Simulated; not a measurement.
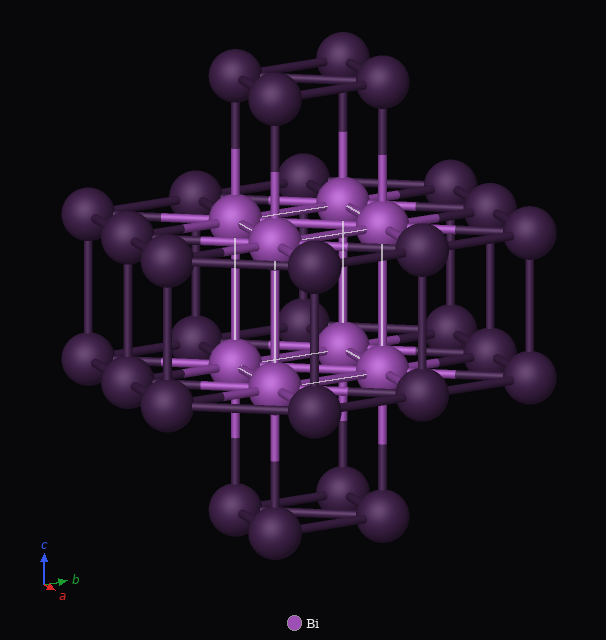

Drawn in the ball-and-stick manner and seen slightly off an axis. The edges of the conventional unit cell are marked. Neighbours across the faces are drawn wherever a bond reaches them, in fainter colours.

Bi, simple hexagonal, space group P6/mmm (No. 191), a = 3.434 Å, b = 3.434 Å, c = 3.304 Å, α = 90.00°, β = 90.00°, γ = 120.00°. The initial geometry was a random cell made by a generator, so it need not be a real form of the element. Earlier steps of the study may have refined or changed the cell and positions. An electronic-structure calculation with the program was run on it.

This one geometry was computed with an electronic-structure code (DFT, plane waves, PAW) at three levels of theory: LDA, PBE with spin-orbit coupling and PBE.

> Which level gives the highest pressure at this volume, and what does that say about its equilibrium volume?

Highest: PBE with spin-orbit coupling (1.3 GPa), which points to the largest equilibrium volume. Lowest, with the smallest volume: LDA (-3.7 GPa). Levels within 0.5 GPa of each other can't be told apart.

> How does the band gap change with the level of theory?

All levels give a metal.

> Collect the results in a table.

| level | cutoff (eV) | k-mesh of the run's cell | gap (eV) | pressure (GPa) |
| --- | --- | --- | --- | --- |
| LDA | 420 | 18×18×16 | metal | -3.7 |
| PBE with spin-orbit coupling | 420 | 18×18×16 | metal | 1.3 |
| PBE | 420 | 18×18×16 | metal | 0.0 |

Gaps are taken on the k-mesh, the band path or extra points of each run.

Wall time of the runs: PBE single point, 17 s; LDA single point, 17 s; PBE single point with spin-orbit coupling, 60 s. They ran on one thread of Arm Neoverse V2. Launch command: `dft run input.yaml --threads 1 --pin off --max-ram 2560MiB --backend cpu --events-out ev --progress --plain --runs-dir out`. The times give a sense of scale, and aren't a controlled comparison. The hosts were shared with other jobs. The program was a development build.
